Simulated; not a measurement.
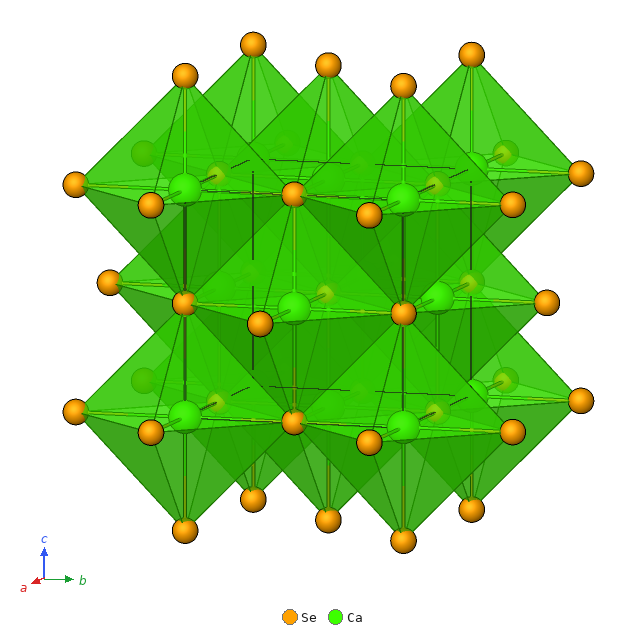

Polyhedral representation of a periodic structure, projected slightly off an axis. One drawn cell (a repeat of the simulation cell) is framed, with atoms on its boundary repeated. Some neighbours outside the box are added.

CaSe, a = 5.935 Å, b = 5.935 Å, c = 5.935 Å, α = 90.00°, β = 90.00°, γ = 89.36°. Strictly the space group is Immm (No. 71, within 0.01 Å). It is a distorted form of a face-centred cubic structure, space group Fm-3m (No. 225) within 0.25 Å: rock salt (NaCl type). The structure was taken from a structure type filled with these elements by a generator (whether the compound takes this form wasn't checked). The cell was then strained or its atoms displaced on purpose. It was the input of a calculation with the program.

This one geometry was computed with an electronic-structure code (DFT, plane waves, PAW) at three levels of theory: PBE, HSE06 and r2SCAN. It was relaxed with r2SCAN and then strained.

**How does the band gap change with the level of theory?**

PBE: a gap of 2.02 eV, indirect; r2SCAN: a gap of 2.48 eV, indirect; HSE06: a gap of 2.96 eV, indirect.

**Collect the results in a table.**

| level | cutoff (eV) | k-mesh of the run's cell | gap (eV) | pressure (GPa) |
| --- | --- | --- | --- | --- |
| PBE | 420 | 8×8×8 | 2.02 | 0.6 |
| HSE06 | 420 | 6×6×6 | 2.96 | 0.2 |
| r2SCAN | 500 | 8×8×8 | 2.48 | 0.0 |

Gaps are taken on the k-mesh, the band path or extra points of each run.

Wall time of the runs with 2 atoms in the input: PBE single point, 1.2 s; r2SCAN single point, 3.2 s; HSE06 single point, 34 s. They ran on 4 threads (processor not recorded). Launch command: `dft run input.yaml --threads 4 --pin off --max-ram 3686MiB --backend cpu --events-out ev --progress --plain --runs-dir out`. This isn't a like-for-like benchmark. The program was a development build.
